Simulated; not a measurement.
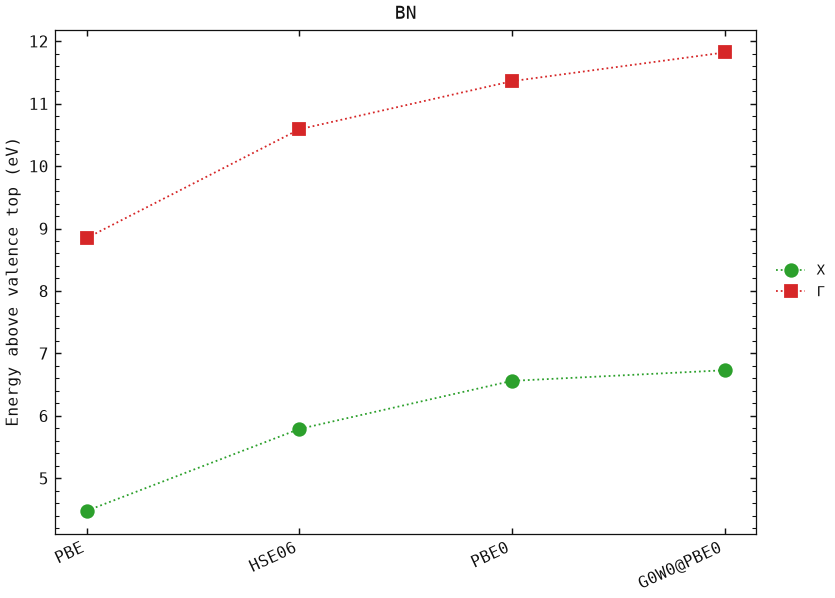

Lowest conduction level at each named k point, counted from the valence-band top at Γ, by several methods on one cell of zincblende BN, space group F-43m, 2 atoms in the primitive cell, relaxed with r2SCAN; cubic a = 3.610 Å. All runs are without spin-orbit coupling and carry no moments. The cell is at 5 GPa in PBE.

```
   method  program  X (eV)  Γ (eV)
      PBE  unnamed    4.48    8.85
    HSE06  unnamed    5.79   10.59
     PBE0  unnamed    6.56   11.36
G0W0@PBE0  unnamed    6.73   11.82
```

Question: One method is left out: G0W0@HSE06. Predict its row. It was run as: HSE06, built-in PAW set, 8×8×8 k mesh, 420 eV cutoff, fixed occupations, G0W0 with empty bands 64, screening cutoff 180 eV and frequency treatment contour deformation.

Answer: It starts from HSE06, whose row gives 5.79 eV at X. G0W0@HSE06 gives 6.57 eV at X and 11.64 eV at Γ, which is +0.78 eV from HSE06 at X.

Question: Does G0W0@HSE06 shift these levels rigidly from HSE06?

Answer: The shifts are +0.78 eV at X and +1.05 eV at Γ, and at points that aren't plotted +0.87 eV (L): over the named points that both runs hold, a spread of 0.27 eV on a mean of 0.90 eV, so one shift describes them only roughly.

Question: How do the methods rank at X?

Answer: From low to high: PBE 4.48, HSE06 5.79, PBE0 6.56, G0W0@HSE06 6.57, G0W0@PBE0 6.73 eV. Too close to rank are PBE0 against G0W0@HSE06.

Settings. PBE: built-in PAW set, 12×12×12 k mesh, 420 eV cutoff, Fermi-Dirac smearing of 0.02 eV. HSE06: built-in PAW set, 8×8×8 k mesh, 420 eV cutoff, fixed occupations. PBE0: built-in PAW set, 8×8×8 k mesh, 420 eV cutoff, fixed occupations. G0W0@PBE0: PBE0, built-in PAW set, 8×8×8 k mesh, 420 eV cutoff, fixed occupations, G0W0 with empty bands 64, screening cutoff 180 eV and frequency treatment contour deformation.

These are five of the 12 methods that were run on this cell. The usual form of BN is layered hexagonal. HSE06, PBE0, G0W0@HSE06 and G0W0@PBE0: the PAW data sets were made with another functional. LDA, GGA and most meta-GGA functionals understate gaps. The GW values are at finite bands, cutoffs and mesh, short of the basis limit.

Timing: 5 timed runs behind this (inputs of 2 atoms) needed 2.3 s to 3 min of wall time each (median 55 s), on 2 to 4 threads of various AMD EPYC, Arm Neoverse and Intel Xeon processors, plus one NVIDIA H100 GPU for 2 of the runs. Among them: PBE single point, 2.3 s on 4 threads; PBE0 single point, 7.4 s on 4 threads; HSE06 single point, 55 s on 4 threads. Each time covers all that its run computed. The hosts were shared with other jobs. The program was a development build.
